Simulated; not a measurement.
# LaOF: what the fields show

Input file:

```
crystal:
  lattice:
    - [4.0624848936, 0.0, 0.0]
    - [0.0, 4.0622883976, 0.0]
    - [0.0, 0.0, 5.8024983817]
  atoms:
    - { symbol: La, position: [0.5, 0.0, 0.7163982066] }
    - { symbol: La, position: [0.0, 0.5, 0.2836017934] }
    - { symbol: O, position: [0.0, 0.0, 0.5000037544] }
    - { symbol: O, position: [0.5, 0.5, 0.4999962456] }
    - { symbol: F, position: [0.5, 0.5, 1.0000123212] }
    - { symbol: F, position: [0.0, 0.0, -1.23212e-05] }
kpoints:
  mp_grid: { grid: [8, 8, 6] }
  band_path:
    path:
      - [0.0, 0.0, 0.0]
      - [0.0, 0.4999879076, 0.0]
      - [0.5000120924, 0.4999879076, 0.0]
      - [0.0, 0.0, 0.5]
      - [0.0, 0.4999879076, 0.5]
      - [0.5000120924, 0.4999879076, 0.5]
    npoints: 1
hamiltonian:
  xc: r2scan
  dispersion: rvv10
scf:
  occupations: { method: fermi_dirac, width: 0.03 }
  n_extra_bands: 5
output:
  forces: true
  stress: true
  eigenvalues: true
  write_density: true
  write_potential: true
  elf: true
  volumetric_format: npy
```

Launched as:

```sh
dft run input.yaml --threads 2 --pin off --max-ram 2211MiB --backend cpu --events-out ev --progress --plain --runs-dir out
```

Below, planes, directions and counts refer to the conventional cell (a = 4.06 Å, b = 4.06 Å, c = 5.80 Å, α = 90.00°, β = 90.00°, γ = 90.00°).

Space group P4/nmm (the run itself found Pmmn); a cell that goes back to a database of computed crystals (as listed there, or changed since), not necessarily the ambient phase; started from the AlClO-59 prototype, which need not be the ambient phase.

These are results of an electronic-structure code, DFT, r2SCAN+rVV10, plane waves, PAW, not measurements.

In a PAW calculation such maps are meaningful between the atoms, not at the nuclei.

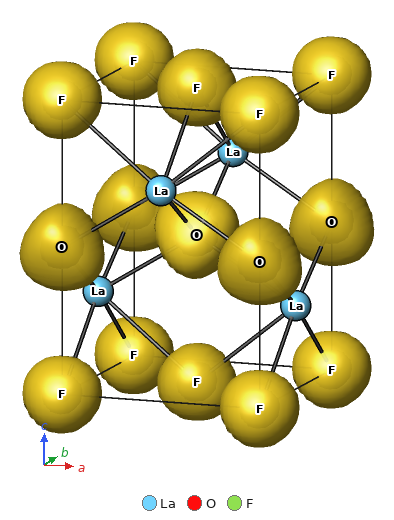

Figure 1. Isosurface of the electron localisation function at 0.75 (yellow), seen slightly off an axis. Core shells and regions of very low density are left out. Sticks mark near contacts.

Question: What do the ELF domains correspond to?

Answer: The ELF exceeds this value in two regions wrapped around F (the valence shell of each) and two regions wrapped around O (the valence shell of each), counted in one cell of 6 atoms. Any copies at cell faces, edges or corners count once. Along the contacts the grid gives the following. La–O (2.39 Å): the ELF is about 0.25 at the midpoint; a largely ionic contact. La–F (2.61 Å): the ELF is about 0.15 at the midpoint: an ionic contact with no shared pair.

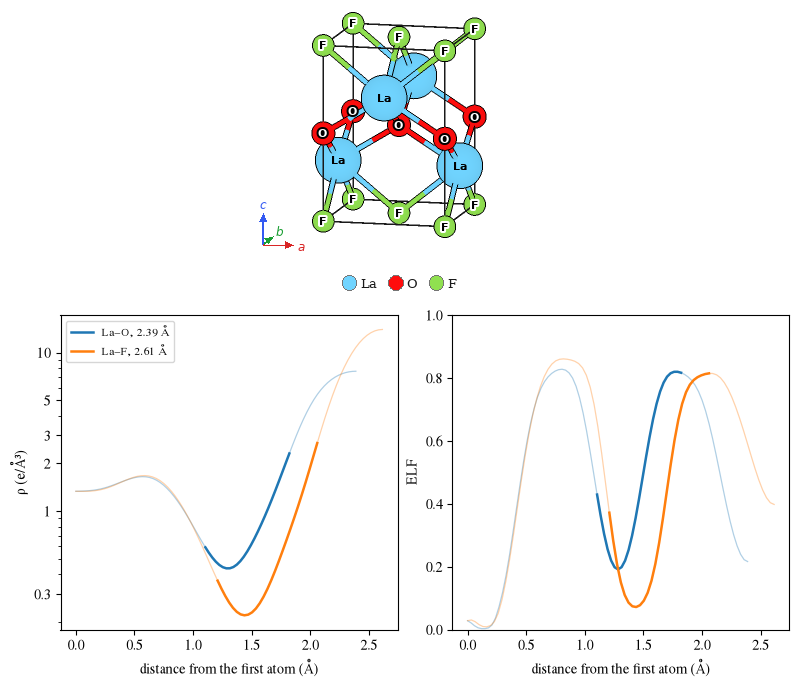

Figure 2. Valence pseudo-density and ELF along straight lines between neighbouring atoms. Thin, pale parts lie inside the atomic spheres. The structure is drawn too.

Question: What kind of bonding do the profiles show?

Answer: La–O (2.39 Å): the density is about 0.48 e/Å³ at the midpoint; the ELF is about 0.25 at the midpoint: an ionic contact with no shared pair.
La–F (2.61 Å): the density is about 0.27 e/Å³ at the midpoint, with its minimum of 0.22 e/Å³ about 1.4 Å from La; the ELF is about 0.15 at the midpoint (a largely ionic contact).

Question: Metal or insulator at this level of theory?

Answer: It is gapped, with a Kohn–Sham gap of 5.0 eV at the computed k-points, an upper bound to the gap of this method.

The r2SCAN+rVV10 single point behind this (6 atoms in its input) took 38 s (wall time) on 2 threads of Intel Xeon Platinum 8259CL (Skylake/Cascade Lake), with a peak memory of 0.92 GiB. The host was shared with other jobs. The program was a development build.
